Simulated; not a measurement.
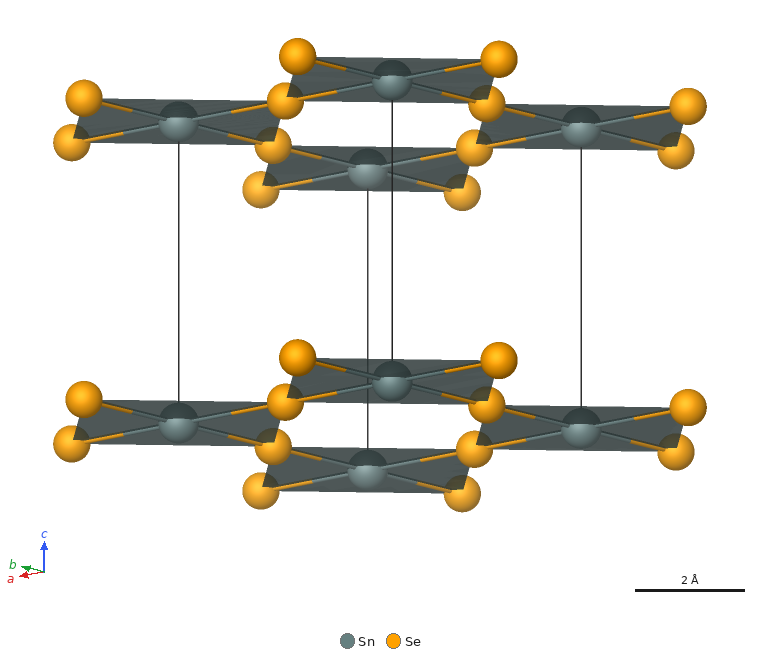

**Figure 1.** The structure as given in the input (polyhedral view of the cell of the calculation, seen at an oblique angle; polyhedra are completed across the faces of the cell). An atom can appear more than once, as a periodic image.

Run report: SnSe2, geometry relaxation (part 1 of 2)

The run: geometry relaxation of SnSe2 (P4/mmm, 3 atoms in the cell). Method and program: DFT PBE, scalar-relativistic, plane waves, PAW, no spin polarisation.

The structure was made by a generator, so it may or may not be a known phase.

## The program's output
```
Engine: dft, x86_64-unknown-linux-gnu
Pseudopotentials: kind: paw
Pseudopotential: Sn, paw, valence charge 14, recommended cutoff 420 eV (normal), Sn.paw
Pseudopotential: Se, paw, valence charge 16, recommended cutoff 420 eV (normal), Se.paw
Functional definition: PBE
  parameter kappa = 0.804
  parameter beta = 0.06672455060314922
  exchange = pbe_x(kappa = kappa, mu = beta*pi^2/3)
  correlation = pbe_c(beta = beta)
Crystal: 3 atoms, lattice volume = 158.458 Å³
Basis set: ecut = 420 eV, 3083 PW (Γ), exchange–correlation on 72×72×80 points (8 copies of the dense FFT grid, shifted against one another)
Bands: 28, of which v1, the nominal top of the filled ones, is band 23 counted from 1 (22 counted from 0)
Symmetry: 16 space group operations
Space group: P4/mmm (ITA 123), of the structure as read, at distance tolerance 5.4e-5 Å
k-points: 60 of 384
Non-local potential: Sn, projectors of the file, l = 0: 2, l = 1: 2, l = 2: 2, l = 3: 2
Non-local potential: Se, projectors of the file, l = 0: 2, l = 1: 2, l = 2: 3, l = 3: 1
PAW form: soft (Blöchl's): semilocal exchange-correlation on the pseudo side does not see the compensation charge
PAW one-centre angular grid: Sn, 590 points (default); XC on 64 Gauss nodes
PAW one-centre angular grid: Se, 590 points (default); XC on 64 Gauss nodes
Initial density: superposition of atomic densities (neutral atoms: chi_scale 0, normalization atom), corrected by the library's trained network
Initial wavefunctions: pseudopotential atomic-orbital guess
Functional: x = pbe(κ = 0.804, μ = 0.2195149727645171), c = pbe(β = 0.06672455060314922)
SCF iter   1: F=—  HF=-16961.314569 eV  |F-HF|=—  |Δ(HF+E_count)|=         —  Δρ=2.73e-3  dr2=2.57e-2  ethr=1.77e-3  ⟨swp⟩=7.2  Hψ=7804  notcnv=0
preconditioner: auto → Resta (q_TF=auto, 2.220 Å⁻¹)  ε∞=2.8  [insulator: Δε(μ)=0.053 eV  Ē_g=8.745 eV  σ=0.010 eV  W_gap=1.00  n_scr=28 (ndim 8)  ℏωp=11.8 eV  f_vac=0.424  D(μ)=0.00/eV (n_scr^D=0)  ε∞_Penn≈2.8]
SCF iter   2: F=—  HF=-16961.306951 eV  |F-HF|=—  |Δ(HF+E_count)|=   7.62e-3  Δρ=1.35e-3  dr2=6.72e-3  ethr=5.58e-5  ⟨swp⟩=2.6  Hψ=2665  notcnv=0  defer=45
SCF iter   3: F=—  HF=-16961.304951 eV  |F-HF|=—  |Δ(HF+E_count)|=   2.00e-3  Δρ=3.03e-4  dr2=3.40e-4  ethr=1.46e-5  ⟨swp⟩=3.0  Hψ=2545  notcnv=0  defer=46
SCF iter   4: F=—  HF=-16961.304845 eV  |F-HF|=—  |Δ(HF+E_count)|=   1.06e-4  Δρ=1.17e-4  dr2=6.87e-5  ethr=7.40e-7  ⟨swp⟩=2.0  Hψ=3265  notcnv=0  defer=45
SCF iter   5: F=—  HF=-16961.304749 eV  |F-HF|=—  |Δ(HF+E_count)|=   9.65e-5  Δρ=5.23e-5  dr2=7.95e-6  ethr=1.49e-7  ⟨swp⟩=2.5  Hψ=3187  notcnv=0  defer=45
SCF iter   6: F=—  HF=-16961.304746 eV  |F-HF|=—  |Δ(HF+E_count)|=   2.61e-6  Δρ=2.42e-5  dr2=1.29e-6  ethr=1.73e-8  ⟨swp⟩=2.0  Hψ=2545  notcnv=0  defer=45
iter 7 did not close the SCF: its close was put off until two iterations running show no level that it waits for move by more than its bar (scf_convergence_deferred on its scf_iter line)
SCF iter   7: F=-16961.304745 eV  HF=-16961.304745 eV  |F-HF|=7.38e-8  |Δ(HF+E_count)|=   8.42e-7  Δρ=6.03e-6  dr2=7.77e-8  ethr=2.17e-10  ⟨swp⟩=7.8  Hψ=7713  notcnv=0
iter 8 did not close the SCF: its close was put off until two iterations running show no level that it waits for move by more than its bar (scf_convergence_deferred on its scf_iter line)
SCF iter   8: F=-16961.304745 eV  HF=-16961.304745 eV  |F-HF|=1.75e-9  |Δ(HF+E_count)|=   5.62e-8  Δρ=7.10e-7  dr2=1.43e-9  ethr=1.69e-10  ⟨swp⟩=3.9  Hψ=6007  notcnv=0
SCF iter   9: F=-16961.304745 eV  HF=-16961.304745 eV  |F-HF|=6.18e-11  |Δ(HF+E_count)|=   1.40e-9  Δρ=1.31e-7  dr2=5.75e-11  ethr=3.12e-12  ⟨swp⟩=1.7  Hψ=4265  notcnv=0
SCF 1 converged in 9 iterations: F = -16961.304745 eV  dr2 = 5.75e-11
  greatest PAW one-centre occupation: 1.000 electrons in one spin orbital (limit 2), on the Se atom at site 2 (counted from 0), in its partial waves of l = 2
relax step   1: F+E_penalty+E_count = -16961.30474520 eV  Δ(F+E_penalty+E_count) = +0.000e0 eV  max|allowed force component| = 1.893e-29 eV/Å  Δτ_max = 0.0000 Å  P = -0.057 GPa  Ω = 158.458 Å³  (9 SCF iters, dr2 threshold 1.00e-7 eV, accepted)
Crystal: 3 atoms, lattice volume = 158.326 Å³
Basis set: ecut = 420 eV, 3067 PW (Γ), exchange–correlation on 72×72×80 points (8 copies of the dense FFT grid, shifted against one another)
Initial density: handed on by an earlier stage of this run
Initial wavefunctions: those handed on with the density
iter 1 solved again at ethr=4.27e-8 eV; its pass at ethr=3.10e-3 eV (dr2=1.96e-5 eV) is discarded
SCF iter   1: F=—  HF=-16961.305093 eV  |F-HF|=—  |Δ(HF+E_count)|=         —  Δρ=1.09e-4  dr2=2.71e-5  ethr=4.27e-8  ⟨swp⟩=3.0  Hψ=9441  notcnv=0
preconditioner: auto → Resta (q_TF=auto, 2.220 Å⁻¹)  ε∞=2.8  [insulator: Δε(μ)=0.051 eV  Ē_g=8.773 eV  σ=0.010 eV  W_gap=1.00  n_scr=28 (ndim 8)  ℏωp=11.8 eV  f_vac=0.417  D(μ)=0.01/eV (n_scr^D=0)  ε∞_Penn≈2.8]
SCF iter   2: F=—  HF=-16961.305008 eV  |F-HF|=—  |Δ(HF+E_count)|=   8.43e-5  Δρ=4.92e-5  dr2=5.95e-6  ethr=4.27e-8  ⟨swp⟩=2.0  Hψ=2378  notcnv=0
SCF iter   3: F=—  HF=-16961.305007 eV  |F-HF|=—  |Δ(HF+E_count)|=   1.23e-6  Δρ=1.36e-5  dr2=7.34e-7  ethr=1.29e-8  ⟨swp⟩=3.0  Hψ=2825  notcnv=0
SCF iter   4: F=—  HF=-16961.305007 eV  |F-HF|=—  |Δ(HF+E_count)|=   1.03e-7  Δρ=4.69e-6  dr2=8.68e-8  ethr=1.59e-9  ⟨swp⟩=2.1  Hψ=2721  notcnv=0
SCF iter   5: F=-16961.305007 eV  HF=-16961.305007 eV  |F-HF|=1.50e-9  |Δ(HF+E_count)|=   2.99e-8  Δρ=1.38e-6  dr2=8.61e-9  ethr=7.37e-11  ⟨swp⟩=5.0  Hψ=5525  notcnv=0
SCF 2 converged in 5 iterations: F = -16961.305007 eV  dr2 = 8.61e-9
relax step   2: F+E_penalty+E_count = -16961.30500698 eV  Δ(F+E_penalty+E_count) = -2.618e-4 eV  max|allowed force component| = 4.766e-31 eV/Å  Δτ_max = 0.0000 Å  P = +0.046 GPa  Ω = 158.326 Å³  energy of the carried Pulay correction = +2.340e-5 eV  (5 SCF iters, dr2 threshold 3.39e-8 eV, accepted)
Crystal: 3 atoms, lattice volume = 158.724 Å³
iter 1 solved again at ethr=4.42e-8 eV; its pass at ethr=3.10e-3 eV (dr2=2.03e-5 eV) is discarded
SCF iter   1: F=—  HF=-16961.305204 eV  |F-HF|=—  |Δ(HF+E_count)|=         —  Δρ=4.38e-5  dr2=4.96e-6  ethr=4.42e-8  ⟨swp⟩=3.0  Hψ=9406  notcnv=0
preconditioner: auto → Resta (q_TF=auto, 2.219 Å⁻¹)  ε∞=2.8  [insulator: Δε(μ)=0.051 eV  Ē_g=8.770 eV  σ=0.010 eV  W_gap=1.00  n_scr=28 (ndim 8)  ℏωp=11.8 eV  f_vac=0.418  D(μ)=0.01/eV (n_scr^D=0)  ε∞_Penn≈2.8]
SCF iter   2: F=—  HF=-16961.305125 eV  |F-HF|=—  |Δ(HF+E_count)|=   7.95e-5  Δρ=2.66e-5  dr2=2.27e-6  ethr=1.08e-8  ⟨swp⟩=2.0  Hψ=2182  notcnv=0
SCF iter   3: F=—  HF=-16961.305126 eV  |F-HF|=—  |Δ(HF+E_count)|=   9.28e-7  Δρ=6.51e-6  dr2=1.28e-7  ethr=4.93e-9  ⟨swp⟩=2.0  Hψ=1994  notcnv=0
SCF iter   4: F=—  HF=-16961.305126 eV  |F-HF|=—  |Δ(HF+E_count)|=   6.18e-9  Δρ=2.96e-6  dr2=1.89e-8  ethr=2.78e-10  ⟨swp⟩=2.0  Hψ=3060  notcnv=0
SCF iter   5: F=-16961.305126 eV  HF=-16961.305126 eV  |F-HF|=2.64e-9  |Δ(HF+E_count)|=   2.08e-8  Δρ=7.28e-7  dr2=1.59e-9  ethr=1.93e-11  ⟨swp⟩=5.1  Hψ=5596  notcnv=0
SCF 3 converged in 5 iterations: F = -16961.305126 eV  dr2 = 1.59e-9
relax step   3: F+E_penalty+E_count = -16961.30512582 eV  Δ(F+E_penalty+E_count) = -1.188e-4 eV  max|allowed force component| = 2.219e-31 eV/Å  Δτ_max = 0.0000 Å  P = +0.046 GPa  Ω = 158.724 Å³  energy of the carried Pulay correction = -4.225e-6 eV  (5 SCF iters, dr2 threshold 8.88e-9 eV, accepted)
Crystal: 3 atoms, lattice volume = 166.578 Å³
Basis set: ecut = 420 eV, 3253 PW (Γ), exchange–correlation on 72×72×80 points (8 copies of the dense FFT grid, shifted against one another)
iter 1 solved again at ethr=4.58e-6 eV; its pass at ethr=3.10e-3 eV (dr2=2.11e-3 eV) is discarded
SCF iter   1: F=—  HF=-16961.306427 eV  |F-HF|=—  |Δ(HF+E_count)|=         —  Δρ=8.02e-4  dr2=1.84e-3  ethr=4.58e-6  ⟨swp⟩=2.9  Hψ=11232  notcnv=0
preconditioner: auto → Resta (q_TF=auto, 2.202 Å⁻¹)  ε∞=2.7  [insulator: Δε(μ)=0.056 eV  Ē_g=8.740 eV  σ=0.010 eV  W_gap=1.00  n_scr=28 (ndim 8)  ℏωp=11.5 eV  f_vac=0.443  D(μ)=0.00/eV (n_scr^D=0)  ε∞_Penn≈2.7  vacuum switching on, ρ_ref=5.5e-3 e/Å³]
SCF iter   2: F=—  HF=-16961.306392 eV  |F-HF|=—  |Δ(HF+E_count)|=   3.58e-5  Δρ=4.80e-4  dr2=7.25e-4  ethr=3.99e-6  ⟨swp⟩=2.0  Hψ=1981  notcnv=0
SCF iter   3: F=—  HF=-16961.306644 eV  |F-HF|=—  |Δ(HF+E_count)|=   2.53e-4  Δρ=7.53e-5  dr2=1.17e-5  ethr=1.58e-6  ⟨swp⟩=2.0  Hψ=2342  notcnv=0
SCF iter   4: F=—  HF=-16961.306592 eV  |F-HF|=—  |Δ(HF+E_count)|=   5.26e-5  Δρ=4.11e-5  dr2=2.20e-6  ethr=2.54e-8  ⟨swp⟩=2.0  Hψ=3325  notcnv=0
SCF iter   5: F=—  HF=-16961.306604 eV  |F-HF|=—  |Δ(HF+E_count)|=   1.17e-5  Δρ=6.49e-6  dr2=7.33e-8  ethr=4.77e-9  ⟨swp⟩=2.0  Hψ=3176  notcnv=0
SCF iter   6: F=-16961.306604 eV  HF=-16961.306604 eV  |F-HF|=1.59e-8  |Δ(HF+E_count)|=   4.56e-7  Δρ=1.83e-6  dr2=6.93e-9  ethr=1.80e-11  ⟨swp⟩=6.2  Hψ=7703  notcnv=0
SCF 4 converged in 6 iterations: F = -16961.306604 eV  dr2 = 6.93e-9
relax step   4: F+E_penalty+E_count = -16961.30660406 eV  Δ(F+E_penalty+E_count) = -1.478e-3 eV  max|allowed force component| = 5.259e-31 eV/Å  Δτ_max = 0.0000 Å  P = +0.011 GPa  Ω = 166.578 Å³  energy of the carried Pulay correction = -5.344e-4 eV  (6 SCF iters, dr2 threshold 8.29e-9 eV, accepted)
Crystal: 3 atoms, lattice volume = 173.632 Å³
Basis set: ecut = 420 eV, 3421 PW (Γ), exchange–correlation on 72×72×80 points (8 copies of the dense FFT grid, shifted against one another)
iter 1 solved again at ethr=3.60e-6 eV; its pass at ethr=3.10e-3 eV (dr2=1.66e-3 eV) is discarded
SCF iter   1: F=—  HF=-16961.306636 eV  |F-HF|=—  |Δ(HF+E_count)|=         —  Δρ=6.91e-4  dr2=1.41e-3  ethr=3.60e-6  ⟨swp⟩=3.1  Hψ=12426  notcnv=0
preconditioner: auto → Resta (q_TF=auto, 2.186 Å⁻¹)  ε∞=2.7  [insulator: Δε(μ)=0.059 eV  Ē_g=8.723 eV  σ=0.010 eV  W_gap=1.00  n_scr=28 (ndim 8)  ℏωp=11.3 eV  f_vac=0.458  D(μ)=0.00/eV (n_scr^D=0)  ε∞_Penn≈2.7  vacuum switching on, ρ_ref=5.5e-3 e/Å³]
SCF iter   2: F=—  HF=-16961.306635 eV  |F-HF|=—  |Δ(HF+E_count)|=   1.47e-6  Δρ=4.11e-4  dr2=5.46e-4  ethr=3.06e-6  ⟨swp⟩=2.0  Hψ=1942  notcnv=0
SCF iter   3: F=—  HF=-16961.306837 eV  |F-HF|=—  |Δ(HF+E_count)|=   2.03e-4  Δρ=6.07e-5  dr2=8.21e-6  ethr=1.19e-6  ⟨swp⟩=2.0  Hψ=2340  notcnv=0
SCF iter   4: F=—  HF=-16961.306821 eV  |F-HF|=—  |Δ(HF+E_count)|=   1.64e-5  Δρ=3.14e-5  dr2=1.47e-6  ethr=1.79e-8  ⟨swp⟩=2.0  Hψ=3331  notcnv=0
SCF iter   5: F=—  HF=-16961.306828 eV  |F-HF|=—  |Δ(HF+E_count)|=   7.47e-6  Δρ=8.27e-6  dr2=1.04e-7  ethr=3.18e-9  ⟨swp⟩=2.0  Hψ=3082  notcnv=0
SCF iter   6: F=—  HF=-16961.306829 eV  |F-HF|=—  |Δ(HF+E_count)|=   4.77e-7  Δρ=1.44e-6  dr2=4.25e-9  ethr=2.25e-10  ⟨swp⟩=2.0  Hψ=2460  notcnv=0
SCF iter   7: F=—  HF=-16961.306829 eV  |F-HF|=—  |Δ(HF+E_count)|=   5.49e-9  Δρ=3.88e-7  dr2=3.87e-10  ethr=9.24e-12  ⟨swp⟩=2.0  Hψ=2812  notcnv=0
SCF iter   8: F=-16961.306829 eV  HF=-16961.306829 eV  |F-HF|=1.09e-11  |Δ(HF+E_count)|=  1.02e-10  Δρ=1.16e-7  dr2=2.64e-11  ethr=1.00e-12  ⟨swp⟩=5.0  Hψ=9635  notcnv=0
SCF 5 converged in 8 iterations: F = -16961.306829 eV  dr2 = 2.64e-11
relax step   5: F+E_penalty+E_count = -16961.30682884 eV  Δ(F+E_penalty+E_count) = -2.248e-4 eV  max|allowed force component| = 1.890e-31 eV/Å  Δτ_max = 0.0000 Å  P = -0.002 GPa  Ω = 173.632 Å³  energy of the carried Pulay correction = -9.732e-4 eV  (8 SCF iters, accepted)
Basis set: ecut = 420 eV, 3421 PW (Γ), exchange–correlation on 72×72×90 points (8 copies of the dense FFT grid, shifted against one another)
Initial wavefunctions: pseudopotential atomic-orbital guess (no wavefunctions were taken with the density)
iter 1 solved again at ethr=5.58e-7 eV; its pass at ethr=3.10e-3 eV (dr2=2.57e-4 eV) is discarded
SCF iter   1: F=—  HF=-16961.290500 eV  |F-HF|=—  |Δ(HF+E_count)|=         —  Δρ=6.65e-4  dr2=1.36e-4  ethr=5.58e-7  ⟨swp⟩=3.0  Hψ=11974  notcnv=0
preconditioner: auto → Resta (q_TF=auto, 2.186 Å⁻¹)  ε∞=2.7  [insulator: Δε(μ)=0.059 eV  Ē_g=8.663 eV  σ=0.010 eV  W_gap=1.00  n_scr=28 (ndim 8)  ℏωp=11.3 eV  f_vac=0.456  D(μ)=0.00/eV (n_scr^D=0)  ε∞_Penn≈2.7  vacuum switching on, ρ_ref=5.4e-3 e/Å³]
SCF iter   2: F=—  HF=-16961.302913 eV  |F-HF|=—  |Δ(HF+E_count)|=   1.24e-2  Δρ=3.31e-4  dr2=1.00e-5  ethr=2.96e-7  ⟨swp⟩=3.3  Hψ=2893  notcnv=0
SCF iter   3: F=—  HF=-16961.306407 eV  |F-HF|=—  |Δ(HF+E_count)|=   3.49e-3  Δρ=1.65e-4  dr2=1.04e-5  ethr=2.17e-8  ⟨swp⟩=4.5  Hψ=3847  notcnv=0
SCF iter   4: F=—  HF=-16961.307591 eV  |F-HF|=—  |Δ(HF+E_count)|=   1.18e-3  Δρ=7.77e-5  dr2=7.12e-6  ethr=2.17e-8  ⟨swp⟩=3.3  Hψ=2945  notcnv=0
SCF iter   5: F=—  HF=-16961.308228 eV  |F-HF|=—  |Δ(HF+E_count)|=   6.37e-4  Δρ=1.40e-5  dr2=3.90e-7  ethr=1.55e-8  ⟨swp⟩=3.1  Hψ=2870  notcnv=0
SCF iter   6: F=—  HF=-16961.308259 eV  |F-HF|=—  |Δ(HF+E_count)|=   3.11e-5  Δρ=2.96e-6  dr2=2.64e-8  ethr=8.48e-10  ⟨swp⟩=2.9  Hψ=3387  notcnv=0
SCF iter   7: F=—  HF=-16961.308259 eV  |F-HF|=—  |Δ(HF+E_count)|=   6.35e-7  Δρ=6.51e-7  dr2=2.04e-9  ethr=5.75e-11  ⟨swp⟩=2.0  Hψ=2046  notcnv=0
SCF iter   8: F=—  HF=-16961.308259 eV  |F-HF|=—  |Δ(HF+E_count)|=  9.71e-10  Δρ=1.61e-7  dr2=1.23e-10  ethr=4.43e-12  ⟨swp⟩=2.9  Hψ=2463  notcnv=0
SCF iter   9: F=-16961.308259 eV  HF=-16961.308259 eV  |F-HF|=7.28e-12  |Δ(HF+E_count)|=  1.93e-10  Δρ=3.56e-8  dr2=5.01e-12  ethr=1.00e-12  ⟨swp⟩=6.7  Hψ=7231  notcnv=0
the search or the solves at the SCF's close seem to have found levels that the self-consistency loop had missed (the run counts 3). By its estimate they hold under 1e-12 electrons; where the run keeps them, the occupations were computed again with them
SCF 6 converged in 9 iterations: F = -16961.308259 eV  dr2 = 5.01e-12
relax step   6: F+E_penalty+E_count = -16961.30825933 eV  Δ(F+E_penalty+E_count) = -1.430e-3 eV  max|allowed force component| = 4.109e-31 eV/Å  Δτ_max = 0.0000 Å  P = +0.002 GPa  Ω = 173.632 Å³  stress off target by 1.76e-2 GPa  SCF on the basis re-selected at this cell (its energy is not comparable with the rows above)  (9 SCF iters)
```

Timing: a run of the PBE cell relaxation behind this (3 atoms in its input) needed 91 s of wall time on one thread of Arm Neoverse V2, with a peak memory of 0.54 GiB. The command was `dft run input.yaml --threads 1 --pin off --max-ram 2560MiB --backend cpu --events-out ev --progress --plain --runs-dir out`. The host was shared with other jobs. The program was a development build.
